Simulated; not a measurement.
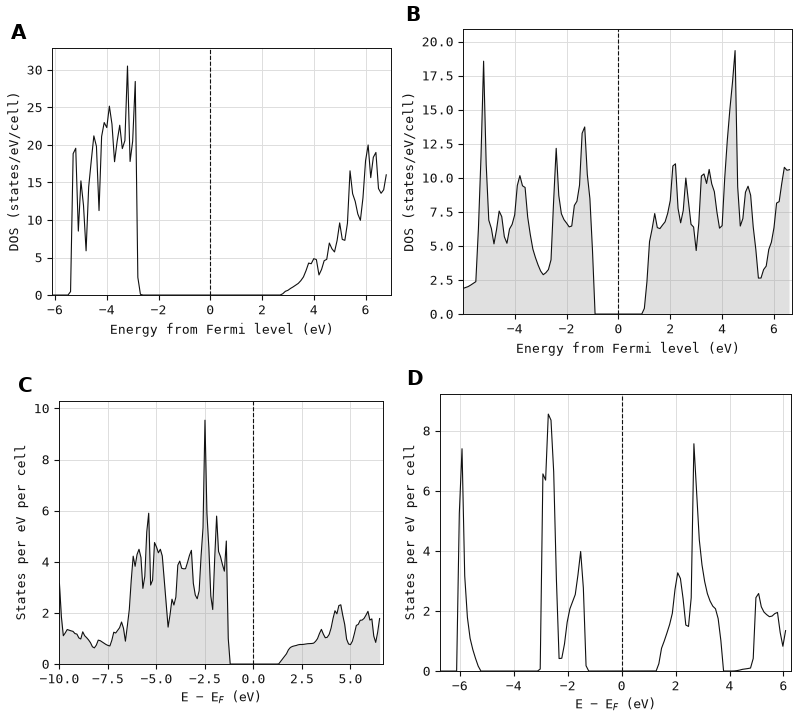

Four computed total densities of states (energies from the Fermi level, put mid-gap where there is a gap).

Question: Match each plot to its system.
1. P2O5, space group I422 (No. 97), 7 atoms in the cell; PBE, the program
2. P, space group P6_3/mmc, 12 atoms in the cell; r2SCAN, the program
3. LiCl, space group P4_2/mbc, 16 atoms in the cell; PBE, the program
4. TlI, space group I-4m2 (No. 119), 2 atoms in the cell; PBE, the program

Answer: A is 3 (LiCl: gap 5.4 eV, 16 atoms in the cell); B is 2 (P: gap 1.9 eV, 12 atoms in the cell); C is 1 (P2O5: gap 2.6 eV, 7 atoms in the cell); D is 4 (TlI: gap 2.6 eV, 2 atoms in the cell).

Cost: 4 timed runs behind this (inputs of 2 to 16 atoms) took 46 s to 5.2 min of wall time each, on one thread of Arm Neoverse V1 or Intel Xeon at 2.7 GHz. The hosts were shared, so the times are rough. The program was a development build.
